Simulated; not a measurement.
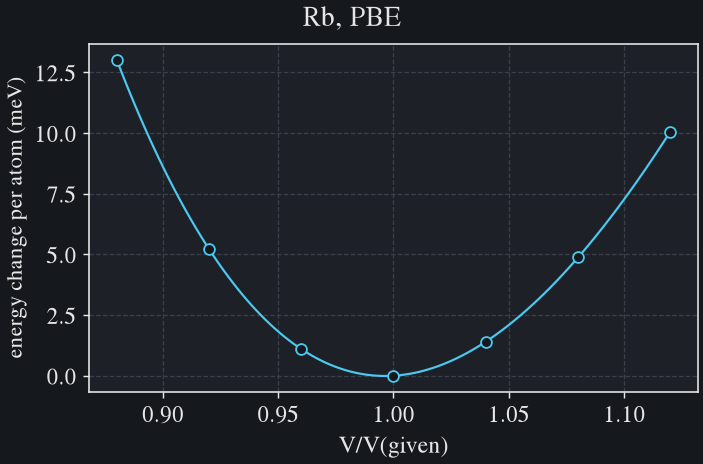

Plotted: energy change per atom against V/V(given) for Rb, space group Fm-3m (No. 225).

The given structure:
```
Rb
1.0
     0.00000    3.57646    3.57646
     3.57646    0.00000    3.57646
     3.57646    3.57646    0.00000
Rb
1
Direct
  0.00000 0.00000 0.00000
```

Method: plane-wave DFT, scalar-relativistic PAW made under PBE with cores redone for the functional, no dispersion; the given relaxed cell is scaled uniformly, energy at zero smearing counts from the unscaled cell, pressure at the given Fermi-Dirac smearing is positive in compression. Level: PBE, no spin polarisation.

- wave cutoff: 420 eV
- smearing width: 0.1 eV
- k mesh: 9×9×9

V(given) is 91.49 Å³/atom.

From this curve and the settings, what does the calculation give for the pressure at the same points?

The pressure falls from 0.44 GPa at V/V(given) 0.88 to −0.25 GPa at 1.12, and changes sign near 1.00.

```json
{"V/V(given)": "0.88", "pressure (GPa)": "0.44"}
{"V/V(given)": "0.92", "pressure (GPa)": "0.27"}
{"V/V(given)": "0.96", "pressure (GPa)": "0.12"}
{"V/V(given)": "1.00", "pressure (GPa)": "0.00"}
{"V/V(given)": "1.04", "pressure (GPa)": "-0.10"}
{"V/V(given)": "1.08", "pressure (GPa)": "-0.18"}
{"V/V(given)": "1.12", "pressure (GPa)": "-0.25"}
```

Run times: 7 timed runs behind this (PBE equation of state) took 2.1 to 2.9 s of wall time each (median 2.5 s), on one thread of Intel Xeon Platinum 8259CL (Skylake/Cascade Lake). Launch command: `dft run input.yaml --threads 1 --pin off --max-ram 3584MiB --backend cpu --events-out ev --progress --plain --runs-dir out`. The hosts were shared, and the program was a development build.
